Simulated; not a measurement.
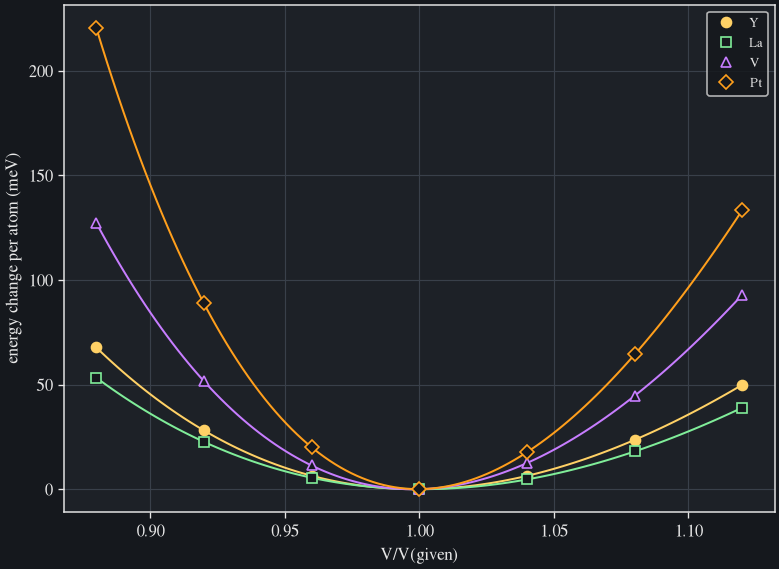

Plotted: energy change per atom against V/V(given), with one curve for each element, for La, Pt, V and Y (all in space group P6/mmm (No. 191)).

How it was computed, with an electronic-structure code: plane-wave DFT, scalar-relativistic PAW made under PBE with cores redone for the functional, no dispersion; the given relaxed cell is scaled uniformly, energy at zero smearing counts from the unscaled cell, pressure at the given Fermi-Dirac smearing is positive in compression. Level: PBE, spin-polarised.

wave cutoff 420 eV; smearing width 0.05 eV.

Settings that differ: Y: k mesh 7×7×10; La: k mesh 7×7×10; V: k mesh 9×9×15; Pt: k mesh 9×9×13; V(given) differs: Y 32.45 Å³/atom, La 37.07 Å³/atom, V 13.67 Å³/atom, Pt 16.03 Å³/atom.

Order the curves by fitted bulk modulus, smallest first.

Answer. La 27, Y 40, V 176, Pt 234 GPa.

Note: search for a lower magnetic state is off.

The computed values:

Y:
```csv
V/V(given),energy change per atom (meV)
0.88,67.75
0.92,28.10
0.96,6.43
1.00,0.00
1.04,6.39
1.08,23.59
1.12,49.91
```

La:
```csv
V/V(given),energy change per atom (meV)
0.88,53.30
0.92,22.68
0.96,5.48
1.00,0.00
1.04,4.69
1.08,18.06
1.12,38.97
```

V:
```csv
V/V(given),energy change per atom (meV)
0.88,127
0.92,52
0.96,11
1.00,0
1.04,12
1.08,45
1.12,93
```

Pt:
```csv
V/V(given),energy change per atom (meV)
0.88,220
0.92,89
0.96,20
1.00,0
1.04,18
1.08,64
1.12,133
```

Run times: 28 timed runs behind this (PBE equation of state; inputs of 3 atoms) needed 5.1 to 26 s of wall time each (median 14 s), on 2 threads of various Arm Neoverse and Intel Xeon processors. Launch command: `dft run input.yaml --threads 2 --pin off --max-ram 6144MiB --backend cpu --events-out ev --progress --plain --runs-dir out`. The hosts were shared with other jobs. The program was a development build.
